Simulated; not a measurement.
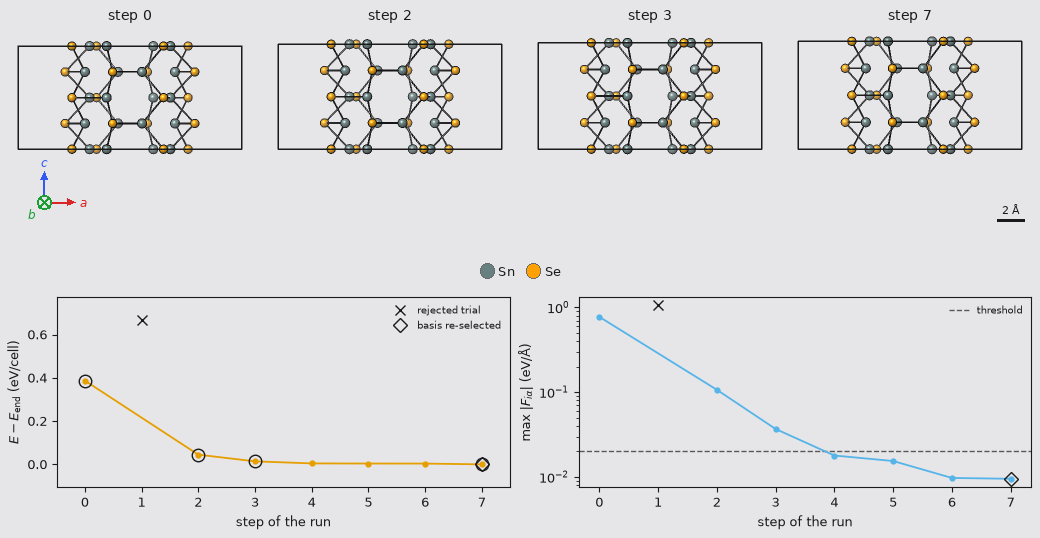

Frames of a relaxation of a wire of composition SnSe, marked on the history of the run. A ball-and-stick model of the 2 repeat of the cell, with the vacuum cut short, seen along the b axis.

Case: (4,4) tube.

Method: DFT PBE, scalar-relativistic, plane waves, PAW.

Input file:
```yaml
crystal:
  lattice:
    - [18.3, 0.0, 0.0]
    - [0.0, 18.6, 0.0]
    - [0.0, 0.0, 3.9142624123]
  atoms:
    - { symbol: Sn, position: [0.6867708112, 0.5492379092, 0.5] }
    - { symbol: Sn, position: [0.596679686, 0.6647532552, 1.0] }
    - { symbol: Sn, position: [0.449954912, 0.6837583788, 0.5] }
    - { symbol: Sn, position: [0.3325458717, 0.5951203363, 1.0] }
    - { symbol: Sn, position: [0.3132291888, 0.4507620908, 0.5] }
    - { symbol: Sn, position: [0.403320314, 0.3352467448, 1.0] }
    - { symbol: Sn, position: [0.550045088, 0.3162416212, 0.5] }
    - { symbol: Sn, position: [0.6674541283, 0.4048796637, 1.0] }
    - { symbol: Se, position: [0.7410535514, 0.6369276177, 1.0] }
    - { symbol: Se, position: [0.5720409005, 0.7645238446, 0.5] }
    - { symbol: Se, position: [0.3608276672, 0.7371655909, 1.0] }
    - { symbol: Se, position: [0.2311396989, 0.5708789505, 0.5] }
    - { symbol: Se, position: [0.2589464486, 0.3630723823, 1.0] }
    - { symbol: Se, position: [0.4279590995, 0.2354761554, 0.5] }
    - { symbol: Se, position: [0.6391723328, 0.2628344091, 1.0] }
    - { symbol: Se, position: [0.7688603011, 0.4291210495, 0.5] }
basis:
  ecutwfc: 420
kpoints:
  mp_grid: { grid: [1, 1, 12] }
hamiltonian:
  xc: pbe
scf:
  occupations: { method: gaussian, width: 0.05 }
output:
  forces: true
  stress: true
  eigenvalues: true
  populations: true
  write_density: true
  write_potential: true
  elf: true
  volumetric_format: npy
relax:
  adjacent_minimum: "off"
  f_tol: 0.02
  max_steps: 45
  cell: { fix: [a, b, alpha, beta, gamma], stress_tol: 0.03 }
```

Run as
```bash
dft run input.yaml --threads 4 --pin off --max-ram 11264MiB --backend cpu --events-out ev --progress --plain --runs-dir out
```

### What happens along the run?

The largest moves relative to the structure's centre, 0.095 Å, are those of 8 atoms (Sn1, Sn2, Sn3, Sn4 and others). By element the largest moves are Sn 0.095 Å, Se 0.015 Å. Along the periodic axis the drawn cell goes c 7.829 → 8.189 Å (+4.6 %). Near-neighbour distances that change, for instance: Sn1–Se16 2.692 → 2.792 Å, Sn1–Se9 2.734 → 2.776 Å. Bond angles that change, for instance: Se14–Sn6–Se14 91.4° → 95.0°, Sn6–Se14–Sn6 91.4° → 95.0°, Se13–Sn6–Se14 107.0° → 104.4°. Over 5 accepted moves (7 points after the start) the energy falls by 0.387 eV per cell of the calculation. Largest force component: 0.78 eV/Å at the start, 0.0095 eV/Å at the end. The line search rejected the trial step at point 1 of the run, counted from 0. The SCF was repeated once at an unchanged geometry on a basis and grid sized afresh for the cell, which shifted the energy by 3.6 meV per cell of the calculation at most. Energy changes below include the shifts from bases selected anew. From step 0 to 2: Se atoms move most (0.06 Å), energy −0.342 eV per cell of the calculation. From step 2 to 3: Sn atoms move most (0.03 Å), energy −30.8 meV per cell of the calculation. From step 3 to 7: Se atoms move most (0.06 Å), energy −13.9 meV per cell of the calculation.

```json
{"step": "0", "E − E(0), meV/atom": "0.00", "largest force component, eV/Å": "0.7754", "note": ""}
{"step": "1", "E − E(0), meV/atom": "17.54", "largest force component, eV/Å": "1.0557", "note": "rejected"}
{"step": "2", "E − E(0), meV/atom": "-21.40", "largest force component, eV/Å": "0.1069", "note": ""}
{"step": "3", "E − E(0), meV/atom": "-23.33", "largest force component, eV/Å": "0.0368", "note": ""}
{"step": "4", "E − E(0), meV/atom": "-23.93", "largest force component, eV/Å": "0.0179", "note": ""}
{"step": "5", "E − E(0), meV/atom": "-23.96", "largest force component, eV/Å": "0.0154", "note": ""}
{"step": "6", "E − E(0), meV/atom": "-23.98", "largest force component, eV/Å": "0.0097", "note": ""}
{"step": "7", "E − E(0), meV/atom": "-24.20", "largest force component, eV/Å": "0.0095", "note": "same geometry, new basis"}
```

Timing: the PBE cell relaxation behind this (16 atoms in its input) needed 9.1 min on 4 threads of Arm Neoverse V1, with a peak memory of 4.7 GiB. The host was shared, and the program was a development build.
